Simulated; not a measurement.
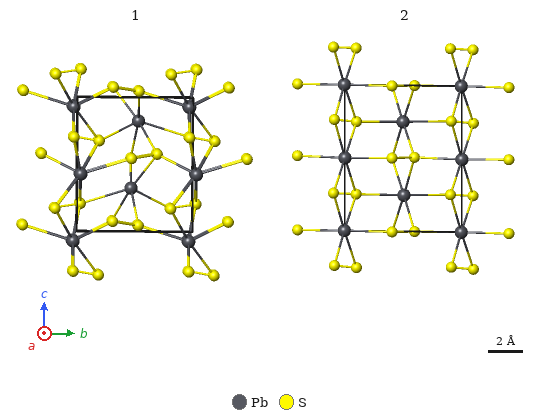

Two geometries of a crystal of PbS$_{2}$ (built on the MgF2-58 type type), drawn at one scale. One is the start of a relaxation, the other its converged end. Style: ball-and-stick. Shown: the cell of the calculation, along the a axis.

Level of theory: DFT, PBEsol, plane waves, PAW. Set-up: plane-wave cutoff 420 eV; k-point mesh 4 × 4 × 2; occupations fermi dirac; smearing width 0.05 eV; no spin polarisation; cell and atoms relaxed; force threshold 0.01 eV/Å; at most 120 steps.

Which geometry has the lower energy?

Answer. Structure 1 is the relaxed one. Case: shaken. The energy falls by 49.4 meV per atom in 11 accepted moves (15 points after the start). The largest force component goes from 0.84 to 0.0054 eV/Å. The pressure goes from −0.25 to 0.01 GPa. The line search rejected the trial steps at points 7, 11, 13 of the run, counted from 0. At 1 point the geometry stayed and the basis and grid were re-selected for the new cell (energy shift of 0.2 meV per atom at most each time). The largest moves relative to the cell, 0.94 Å, are those of S atoms. Largest moves by element: S 0.94 Å, Pb 0.70 Å. Cell: a 5.388 → 5.141 Å (−4.6 %), b 6.992 → 6.915 Å (−1.1 %), c 8.730 → 8.023 Å (−8.1 %), α 90.8° → 90.0°, β 88.7° → 90.0°, γ 91.3° → 90.0°. Volume −13.2 %. Some distances before and after: Pb–S 2.898 → 3.171 Å, Pb–S 3.077 → 2.870 Å, Pb–S 2.973 → 3.171 Å, Pb–S 3.029 → 3.171 Å. Among the angles between lasting bonds that change: Pb–S–Pb 111.9° → 146.9°, Pb–S–Pb 112.7° → 146.9°, Pb–S–Pb 114.4° → 146.9°. The space group (tolerance 0.01 Å) goes from P1 (No. 1) to P2_12_12_1 (No. 19).

Cost: the PBEsol relaxation behind this (12 atoms in its input) took 58 s on one NVIDIA H100 GPU, with 2 threads of AMD EPYC 7R13 (Zen 3). The host was shared, so the time is rough. The program was a development build.
